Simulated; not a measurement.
# Band-structure calculation, with input and output: RbBr

- system: RbBr (P6₃/mmc, 4 atoms in the cell)
- method: DFT, PBE, all-electron LAPW, scalar-relativistic, no spin polarisation

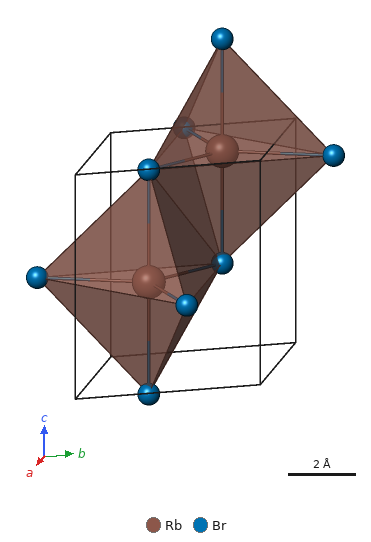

The structure as given in the input (polyhedral view of the cell of the calculation, seen slightly off an axis; polyhedra are completed across the faces of the cell).

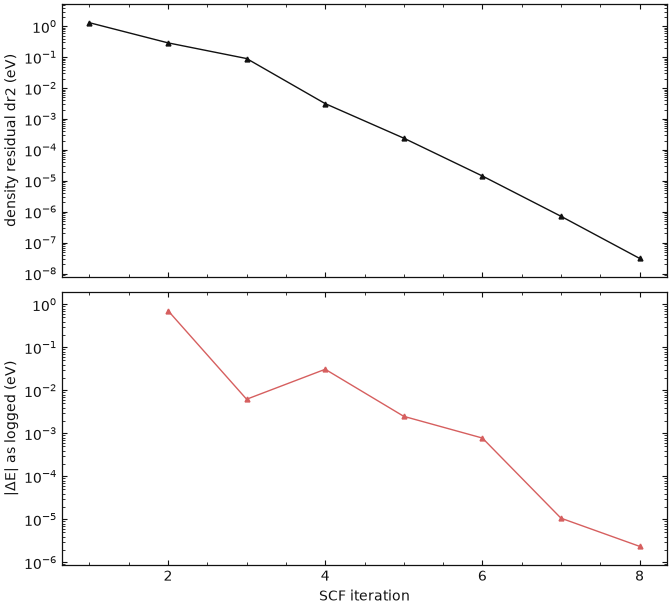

Convergence of the self-consistent field: density residual dr2 and size of the energy change against the SCF iteration. The residual falls at every step.

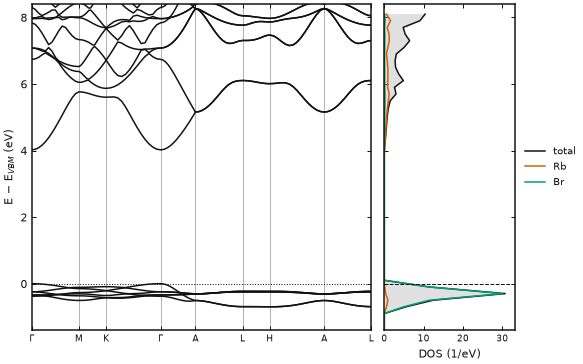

Band structure along Γ–M–K–Γ–A–L–H–A–L and density of states (projected on atomic shells), with energies from the valence-band top. There is a gap of 4.02 eV on this path, direct, at Γ.

These pictures come from the run below.

### Input file
```yaml
crystal:
  lattice:
    - [5.942083449, 0.0, 0.0]
    - [-2.9710417246, 5.1459952183, 0.0]
    - [0.0, 0.0, 6.9565076358]
  atoms:
    - { symbol: Rb, position: [0.3333333333, 0.6666666667, -0.0619962559] }
    - { symbol: Rb, position: [0.6666666667, 0.3333333333, 0.4380037441] }
    - { symbol: Br, position: [0.3333333333, 0.6666666667, 0.4379962559] }
    - { symbol: Br, position: [0.6666666667, 0.3333333333, 0.9379962559] }
kpoints:
  mp_grid: { grid: [10, 10, 6] }
  band_path:
    path:
      - [0.0, 0.0, 0.0]
      - [0.5, 0.0, 0.0]
      - [0.3333333333, 0.3333333333, 0.0]
      - [0.0, 0.0, 0.0]
      - [0.0, 0.0, 0.5]
      - [0.5, 0.0, 0.5]
      - [0.3333333333, 0.3333333333, 0.5]
      - [0.0, 0.0, 0.5]
      - [0.5, 0.0, 0.5]
    npoints: 14
scf:
  occupations: { method: fermi_dirac, width: 0.05 }
hamiltonian:
  xc: pbe
  pseudopotentials: { kind: all_electron, lapw: { basis_error: 0.001 } }
output:
  forces: true
  stress: true
  eigenvalues: true
  populations: true
  dos: { projected: true, de: 0.2, e_range: [-14, 8] }
```

Command:
```bash
dft run input.yaml --threads 1 --pin off --max-ram 3072MiB --backend cpu --events-out ev --progress --plain --runs-dir out
```

### What the program printed
```
Warning: the atoms were moved onto the symmetric positions of the space group found under crystal.symmetry.tolerance 1.0e-5 (fractional; no operation is sought that the atoms, as they stand in a round, miss by more than twice it, and no atom is moved by as much as it), and the run uses the moved positions. Before a round's move an operation carried an atom to 5.21e-5 Å from where it should land, the largest such distance. Atom 0 (counting from 0) moved farthest, by 2.60e-5 Å; the longest move in fractions of the cell, of whichever atom, is 0.37 of the tolerance, in 1 round. To run the atoms as typed, lower crystal.symmetry.tolerance until the operations that they miss are no longer found, or set crystal.symmetry.detect: false (a key that needs symmetry detection or time reversal refuses this as the deck is read). The positions used, in the order of the run's atom list: position: [0.3333333333333333, 0.6666666666666666, -0.06199999999999997]; position: [0.6666666666666666, 0.3333333333333333, 0.438]; position: [0.3333333333333333, 0.6666666666666666, 0.438]; position: [0.6666666666666666, 0.3333333333333333, 0.9380000000000001]; The lattice was moved too: crystal.lattice keeps the space group found at crystal.symmetry.tolerance 1.0e-5 only nearly: the operation that it misses by the most changes a squared length by the fraction 3.93e-11. The run uses the lattice that is a stretch of the typed one, with no rotation, onto the one that keeps every operation to a double's rounding (on a very oblique basis the stretch itself rounds by more); the deck's lattice vector that moved farthest moved by 6.70e-11 Å. To run the lattice as typed, set crystal.symmetry.detect: false, as for the atoms. crystal.lattice made exact, in Å and degrees: [[5.942083449034032, 5.773510284672236e-11, 0.0], [-2.971041724567016, 5.14599521824166, 0.0], [0.0, 0.0, 6.9565076358]]. Pasted over the deck's crystal.lattice, beside positions in fractional coordinates, it runs the same cell (given as lengths and angles, that cell in the form's own orientation, a rigid turn of the misfit's size from the one run here, for which a checkpoint.post_process_only pass over this run's state can be refused: where this run relaxes nothing, give such a pass this deck's own crystal.lattice, as typed; behind a relaxation, as crystal.lattice, the state's own cell, identity.cell in its checkpoint.json), and a matrix so pasted ends this notice, except on a very skew basis of the lattice, where the rounding of the pasted numbers themselves can read as a misfit: the cell is then moved again, and that move is told again. The lattice as run is in this notice's lattice.as_run_ang field (Run.prep()["deck_notices"] in Python, the deck_notice line of an events file, deck_notices of dft run --dry-run=json, or deck_notices in record.json in the deck's checkpoint.write directory).
Rb: projections on atomic orbitals take those of the free atom 1s2 2s2 2p6 3s2 3p6 3d10 4s2 4p6 5s1, of charge +0.00 (hamiltonian.pseudopotentials.projection_atoms)
Br: projections on atomic orbitals take those of the free atom 1s2 2s2 2p6 3s2 3p6 3d10 4s2 4p5, of charge +0.00 (hamiltonian.pseudopotentials.projection_atoms)
LAPW: plane waves up to 5.580 Å⁻¹, error target 1.0e-3 eV per atom; small_component_spin mean_spin; Br in spheres of 1.698 Å, 23 of its electrons in bands, Dirac shells []; Rb in spheres of 1.733 Å, 25 of its electrons in bands, Dirac shells [] (how accurate: hamiltonian.pseudopotentials.lapw.basis_error, Limitations)
Engine: dft, x86_64-unknown-linux-gnu
Pseudopotentials: kind: all_electron
Pseudopotential: Rb, LAPW, valence charge 25, lapw/all_electron/scalar/gaussian/Rb, Koelling and Harmon's equation, gaussian nucleus
Pseudopotential: Br, LAPW, valence charge 23, lapw/all_electron/scalar/gaussian/Br, Koelling and Harmon's equation, gaussian nucleus
Functional definition: PBE
  parameter kappa = 0.804
  parameter beta = 0.06672455060314922
  exchange = pbe_x(kappa = kappa, mu = beta*pi^2/3)
  correlation = pbe_c(beta = beta)
Crystal: 4 atoms, lattice volume = 212.716 Å³
Basis set: ecut = 118.61989453885657 eV, 613 PW (Γ), exchange–correlation at level 2
Bands: 58, of which v1, the nominal top of the filled ones, is band 48 counted from 1 (47 counted from 0)
Symmetry: 24 space group operations
Space group: P63/mmc (ITA 194), of the structure as read, at distance tolerance 6.0e-5 Å
k-points: 56 of 600
Non-local potential: Rb, projectors of the file, none
Non-local potential: Br, projectors of the file, none
Initial density: superposition of atomic densities (chi_scale 0.1, normalization cell, long waves kept (reshape's long-wave potential 0.00 eV rms))
Initial wavefunctions: plane waves of lowest kinetic energy (no species holds an atomic orbital)
Functional: x = pbe(κ = 0.804, μ = 0.2195149727645171), c = pbe(β = 0.06672455060314922)
iter 1 solved again at ethr=1.36e-3 eV; its pass at ethr=1.00e-1 eV (dr2=1.31e0 eV) is discarded
SCF iter   1: F=—  HF=-304103.127778 eV  |F-HF|=—  |Δ(HF+E_count)|=         —  Δρ=1.33e-2  dr2=1.31e0  ethr=1.36e-3  ⟨swp⟩=2.0  Hψ=19040  notcnv=0
preconditioner: auto → Resta (q_TF=auto, 2.389 Å⁻¹)  ε∞=2.0  [insulator: Δε(μ)=4.929 eV  Ē_g=13.498 eV  σ=0.050 eV  W_gap=1.00  n_scr=52 (ndim 8)  ℏωp=13.5 eV  f_vac=0.406  D(μ)=0.00/eV (n_scr^D=0)  ε∞_Penn≈2.0]
SCF iter   2: F=—  HF=-304102.410216 eV  |F-HF|=—  |Δ(HF+E_count)|=   7.18e-1  Δρ=5.83e-3  dr2=2.92e-1  ethr=1.36e-3  ⟨swp⟩=3.0  Hψ=10310  notcnv=0
SCF iter   3: F=—  HF=-304102.416470 eV  |F-HF|=—  |Δ(HF+E_count)|=   6.25e-3  Δρ=3.17e-3  dr2=9.08e-2  ethr=3.04e-4  ⟨swp⟩=2.0  Hψ=10415  notcnv=0  defer=1
iter 4 solved again at ethr=3.30e-6 eV; its pass at ethr=9.46e-5 eV (dr2=3.17e-3 eV) is discarded
SCF iter   4: F=—  HF=-304102.447524 eV  |F-HF|=—  |Δ(HF+E_count)|=   3.11e-2  Δρ=6.17e-4  dr2=3.16e-3  ethr=3.30e-6  ⟨swp⟩=2.0  Hψ=16658  notcnv=0
SCF iter   5: F=—  HF=-304102.450025 eV  |F-HF|=—  |Δ(HF+E_count)|=   2.50e-3  Δρ=2.16e-4  dr2=2.41e-4  ethr=3.29e-6  ⟨swp⟩=3.0  Hψ=10619  notcnv=0
SCF iter   6: F=—  HF=-304102.450807 eV  |F-HF|=—  |Δ(HF+E_count)|=   7.82e-4  Δρ=4.44e-5  dr2=1.44e-5  ethr=2.51e-7  ⟨swp⟩=3.0  Hψ=10370  notcnv=0
SCF iter   7: F=—  HF=-304102.450796 eV  |F-HF|=—  |Δ(HF+E_count)|=   1.07e-5  Δρ=9.23e-6  dr2=7.16e-7  ethr=1.50e-8  ⟨swp⟩=3.0  Hψ=10209  notcnv=0
SCF iter   8: F=-304102.450794 eV  HF=-304102.450794 eV  |F-HF|=1.01e-7  |Δ(HF+E_count)|=   2.37e-6  Δρ=2.93e-6  dr2=3.11e-8  ethr=7.46e-10  ⟨swp⟩=3.0  Hψ=10214  notcnv=0
SCF 1 converged in 8 iterations: F = -304102.450794 eV  dr2 = 3.11e-8
NSCF: frozen V_eff on 113 k-points
SCF converged after 8 iterations
Free energy (F): -304102.450794 eV
Harris-Foulkes:  -304102.450794 eV  (|F-HF|=1.01e-7)
Internal energy: -304102.450794 eV  (E = F + TS)
E sigma→0 (E₀):  -304102.450794 eV
Fermi energy:    2.776778 eV
--- Per-component energies (eV) ---
  E_band       = -7872.873921
  E_kinetic    = 312227.691637
  E_xc         = -10514.184912
  E_electrostatic = -605815.957519  (all electrons and nuclei)
  E_smearing   = -0.000000  (= −TS)
  E_closure    = 0.000000  (closes the sum)
  E_atoms      = -304090.455373  (free atoms, spherical and without spin; not in F)
  Σ components = -304102.450794   (vs F -304102.450794, Δ=0.00e0)
  Basis errors (estimates in eV, not in F): energy 4.7e-4 per atom: plane waves 4.2e-4 (2.4e-4 summed), levels above the bands 2.2e-61, relativity 3.9e-8, radial functions 4.4e-5, core shells 1.3e-6; eigenvalues (radial functions only) 3.3e-6; not estimated: angular momenta, meshes, grids; target (lapw.basis_error) 1.0e-3; muffin-tin radii Br 1.698 Å, Rb 1.733 Å
--- Forces (eV/Å), atoms counted from 1 ---
  atom   1  Rb    -0.00000000    -0.00000000     0.00000000
  atom   2  Rb     0.00000000     0.00000000     0.00000000
  atom   3  Br    -0.00000000     0.00000000     0.00000000
  atom   4  Br     0.00000000    -0.00000000     0.00000000
  max |Σ_I F_I| component: 1.45e-19 eV/Å
--- Stress (GPa, compression-positive) ---
       -0.004282       0.000000       0.000000
        0.000000      -0.004282       0.000000
        0.000000       0.000000      -0.016965
  P = ⅓ Tr σ = -0.0085 GPa (-0.085 kbar)
--- Band table (eV; the first three rows and the last of 56) ---
  k-point 0: bands = ["-216.8444", "-216.8444", "-216.8444", "-216.8444", "-216.8412", "-216.8412", "-164.0559", "-164.0559", "-164.0545", "-164.0545", "-164.0545", "-164.0545", "-96.0095", "-96.0095", "-96.0095", "-96.0095", "-96.0075", "-96.0075", "-96.0075", "-96.0075", "-96.0061", "-96.0061", "-57.3517", "-57.3517", "-57.3505", "-57.3505", "-57.3505", "-57.3505", "-57.3498", "-57.3498", "-57.3498", "-57.3498", "-24.0118", "-24.0040", "-11.4152", "-11.3765", "-8.1941", "-8.1555", "-8.1555", "-8.1082", "-8.1082", "-8.0720", "0.2976", "0.3365", "0.3365", "0.4314", "0.4314", "0.6749", "4.6976", "7.4146", "7.7569", "7.7569", "8.5145", "8.6398", "8.6398", "8.9774", "9.5243", "9.5243"]
  k-point 1: bands = ["-216.8444", "-216.8444", "-216.8444", "-216.8444", "-216.8412", "-216.8412", "-164.0559", "-164.0559", "-164.0545", "-164.0545", "-164.0545", "-164.0545", "-96.0095", "-96.0095", "-96.0095", "-96.0095", "-96.0075", "-96.0075", "-96.0075", "-96.0075", "-96.0061", "-96.0061", "-57.3517", "-57.3517", "-57.3505", "-57.3505", "-57.3505", "-57.3505", "-57.3498", "-57.3498", "-57.3498", "-57.3498", "-24.0112", "-24.0045", "-11.4188", "-11.3856", "-8.1672", "-8.1522", "-8.1522", "-8.1113", "-8.1113", "-8.0615", "0.2476", "0.3388", "0.3388", "0.4206", "0.4206", "0.5565", "4.8691", "7.0729", "7.9107", "7.9107", "8.6859", "8.6859", "8.7751", "9.3006", "9.4296", "9.4296"]
  k-point 2: bands = ["-216.8444", "-216.8444", "-216.8444", "-216.8444", "-216.8412", "-216.8412", "-164.0559", "-164.0559", "-164.0545", "-164.0545", "-164.0545", "-164.0545", "-96.0095", "-96.0095", "-96.0095", "-96.0095", "-96.0075", "-96.0075", "-96.0075", "-96.0075", "-96.0061", "-96.0061", "-57.3517", "-57.3517", "-57.3505", "-57.3505", "-57.3505", "-57.3505", "-57.3498", "-57.3498", "-57.3498", "-57.3498", "-24.0098", "-24.0059", "-11.4241", "-11.4053", "-8.1434", "-8.1434", "-8.1198", "-8.1198", "-8.1073", "-8.0463", "0.1633", "0.3243", "0.3479", "0.3479", "0.3946", "0.3946", "5.2889", "6.4488", "8.3494", "8.3494", "8.8200", "8.8200", "9.2212", "9.2212", "9.4639", "9.8037"]
  k-point 55: bands = ["-216.8444", "-216.8444", "-216.8444", "-216.8444", "-216.8412", "-216.8412", "-164.0559", "-164.0559", "-164.0545", "-164.0545", "-164.0545", "-164.0545", "-96.0095", "-96.0095", "-96.0095", "-96.0095", "-96.0075", "-96.0075", "-96.0075", "-96.0075", "-96.0061", "-96.0061", "-57.3517", "-57.3517", "-57.3505", "-57.3505", "-57.3505", "-57.3505", "-57.3498", "-57.3498", "-57.3498", "-57.3498", "-24.0072", "-24.0072", "-11.4562", "-11.4562", "-8.1485", "-8.1485", "-8.0764", "-8.0764", "-8.0360", "-8.0360", "-0.0180", "-0.0180", "0.4266", "0.4266", "0.4447", "0.4447", "6.6944", "6.6944", "8.0966", "8.0966", "8.5584", "8.5584", "8.6632", "8.6632", "9.7206", "9.7206"]
--- Löwdin populations: 4 sites ---
  site symbol       q [e]
     0     Rb     36.2202
     1     Rb     36.2202
     2     Br     35.7267
     3     Br     35.7267
  spilling = 0.000737 (of n_electrons = 144.000000)
```

### File dos.tsv
```
# E-E_F[eV]	g_bin_mean(E)[states/eV]	N(E)
# format = dft-dos/2
# fermi_ev = 2.776778
# fermi_mp_grid = 10 10 6
# fermi_mp_shift = 0 0 0
# g_bin_mean(E): the states in a bin one row spacing wide, centred on E, divided by that spacing. States that the method places at a single energy (under output.dos.method: tetrahedron, those of a tetrahedron whose four corners have one energy) are counted whole in the row whose bin holds that energy (on the edge of two bins, in the lower row). The sum of g_bin_mean over a run of rows, times the row spacing, is the number of states from half a spacing under the first of them to half a spacing over the last (a plain sum, not the trapezoid rule).
-14.000000	0.000000e0	7.200000e1
-13.800000	0.000000e0	7.200000e1
-13.600000	0.000000e0	7.200000e1
-13.400000	0.000000e0	7.200000e1
-13.200000	0.000000e0	7.200000e1
-13.000000	0.000000e0	7.200000e1
-12.800000	0.000000e0	7.200000e1
-12.600000	0.000000e0	7.200000e1
-12.400000	0.000000e0	7.200000e1
-12.200000	0.000000e0	7.200000e1
-12.000000	0.000000e0	7.200000e1
-11.800000	0.000000e0	7.200000e1
-11.600000	0.000000e0	7.200000e1
-11.400000	0.000000e0	7.200000e1
-11.200000	0.000000e0	7.200000e1
-11.000000	2.113874e1	7.200000e1
-10.800000	3.886126e1	8.400000e1
-10.600000	0.000000e0	8.400000e1
-10.400000	0.000000e0	8.400000e1
-10.200000	0.000000e0	8.400000e1
-10.000000	0.000000e0	8.400000e1
-9.800000	0.000000e0	8.400000e1
-9.600000	0.000000e0	8.400000e1
-9.400000	0.000000e0	8.400000e1
-9.200000	0.000000e0	8.400000e1
-9.000000	0.000000e0	8.400000e1
-8.800000	0.000000e0	8.400000e1
-8.600000	0.000000e0	8.400000e1
-8.400000	0.000000e0	8.400000e1
-8.200000	0.000000e0	8.400000e1
-8.000000	0.000000e0	8.400000e1
-7.800000	0.000000e0	8.400000e1
-7.600000	0.000000e0	8.400000e1
-7.400000	0.000000e0	8.400000e1
-7.200000	0.000000e0	8.400000e1
-7.000000	0.000000e0	8.400000e1
-6.800000	0.000000e0	8.400000e1
-6.600000	0.000000e0	8.400000e1
-6.400000	0.000000e0	8.400000e1
-6.200000	0.000000e0	8.400000e1
-6.000000	0.000000e0	8.400000e1
-5.800000	0.000000e0	8.400000e1
-5.600000	0.000000e0	8.400000e1
-5.400000	0.000000e0	8.400000e1
-5.200000	0.000000e0	8.400000e1
-5.000000	0.000000e0	8.400000e1
-4.800000	0.000000e0	8.400000e1
-4.600000	0.000000e0	8.400000e1
-4.400000	0.000000e0	8.400000e1
-4.200000	0.000000e0	8.400000e1
-4.000000	0.000000e0	8.400000e1
-3.800000	0.000000e0	8.400000e1
-3.600000	0.000000e0	8.400000e1
-3.400000	0.000000e0	8.400000e1
-3.200000	0.000000e0	8.400000e1
-3.000000	0.000000e0	8.400000e1
-2.800000	5.418230e0	8.400000e1
-2.600000	1.238693e1	8.635860e1
-2.400000	3.074243e1	8.975679e1
-2.200000	1.145241e1	9.584324e1
-2.000000	0.000000e0	9.600000e1
-1.800000	0.000000e0	9.600000e1
-1.600000	0.000000e0	9.600000e1
-1.400000	0.000000e0	9.600000e1
-1.200000	0.000000e0	9.600000e1
-1.000000	0.000000e0	9.600000e1
-0.800000	0.000000e0	9.600000e1
-0.600000	0.000000e0	9.600000e1
-0.400000	0.000000e0	9.600000e1
-0.200000	0.000000e0	9.600000e1
0.000000	0.000000e0	9.600000e1
0.200000	0.000000e0	9.600000e1
0.400000	0.000000e0	9.600000e1
0.600000	0.000000e0	9.600000e1
0.800000	0.000000e0	9.600000e1
1.000000	0.000000e0	9.600000e1
1.200000	0.000000e0	9.600000e1
1.400000	0.000000e0	9.600000e1
1.600000	0.000000e0	9.600000e1
1.800000	0.000000e0	9.600000e1
2.000000	6.892481e-2	9.600137e1
2.200000	2.553827e-1	9.603634e1
2.400000	3.856363e-1	9.610047e1
2.600000	5.171902e-1	9.619032e1
2.800000	6.578409e-1	9.630743e1
3.000000	8.272275e-1	9.645516e1
3.200000	1.074031e0	9.664094e1
3.400000	1.540555e0	9.689411e1
3.600000	2.984893e0	9.738488e1
3.800000	2.589208e0	9.790170e1
4.000000	4.844676e0	9.860936e1
4.200000	3.664160e0	9.955974e1
4.400000	2.866231e0	1.001827e2
4.600000	2.741739e0	1.007195e2
4.800000	3.057170e0	1.012889e2
5.000000	5.046192e0	1.020985e2
5.200000	6.437913e0	1.033822e2
5.400000	5.296815e0	1.044270e2
5.600000	4.797793e0	1.054437e2
5.800000	9.050768e0	1.067776e2
6.000000	1.038973e1	1.088350e2
6.200000	6.296369e0	1.105493e2
6.400000	4.439669e0	1.115528e2
6.600000	6.095206e0	1.124365e2
6.800000	9.585734e0	1.142912e2
7.000000	3.998360e0	1.156518e2
7.200000	4.905928e-1	1.160000e2
7.400000	0.000000e0	1.160000e2
7.600000	0.000000e0	1.160000e2
7.800000	0.000000e0	1.160000e2
8.000000	0.000000e0	1.160000e2
```

### File populations.tsv
```
# site	symbol	l	j	q
# orbitals = lowdin
# n_electrons = 144.000000
# spilling = 0.000737
# projection_atom_Rb: 1s2 2s2 2p6 3s2 3p6 3d10 4s2 4p6 5s1
# projection_atom_Br: 1s2 2s2 2p6 3s2 3p6 3d10 4s2 4p5
0	Rb	0_1S	-	2.000000
0	Rb	0_2S	-	1.999981
0	Rb	0_3S	-	1.999627
0	Rb	0_4S	-	1.989736
0	Rb	0_5S	-	0.237586
0	Rb	1_2P	-	6.000000
0	Rb	1_3P	-	5.999985
0	Rb	1_4P	-	5.993273
0	Rb	2_3D	-	9.999999
1	Rb	0_1S	-	2.000000
1	Rb	0_2S	-	1.999981
1	Rb	0_3S	-	1.999627
1	Rb	0_4S	-	1.989736
1	Rb	0_5S	-	0.237586
1	Rb	1_2P	-	6.000000
1	Rb	1_3P	-	5.999985
1	Rb	1_4P	-	5.993273
1	Rb	2_3D	-	9.999999
2	Br	0_1S	-	1.999998
2	Br	0_2S	-	1.999895
2	Br	0_3S	-	1.997883
2	Br	0_4S	-	1.929923
2	Br	1_2P	-	5.999999
2	Br	1_3P	-	5.999846
2	Br	1_4P	-	5.799211
2	Br	2_3D	-	9.999982
3	Br	0_1S	-	1.999998
3	Br	0_2S	-	1.999895
3	Br	0_3S	-	1.997883
3	Br	0_4S	-	1.929923
3	Br	1_2P	-	5.999999
3	Br	1_3P	-	5.999846
3	Br	1_4P	-	5.799211
3	Br	2_3D	-	9.999982
```

### Results in brief

- outcome: converged
- space group (tolerance 0.01 Å): P6₃/mmc (194)
- electrons in bands: 96
- free energy: −304102.4508 eV
- Fermi energy: 2.777 eV
- gap on the k-point mesh: 4.02 eV
- pressure: −0.01 GPa
- largest force (length of the vector): under 0.001 eV/Å
- hardware: 1 thread of Intel Xeon (Granite Rapids), 192 GiB of memory available, shared host
- wall time: 45 s
- peak memory: 0.59 GiB

Warnings of the run: the structure was made exactly symmetric.
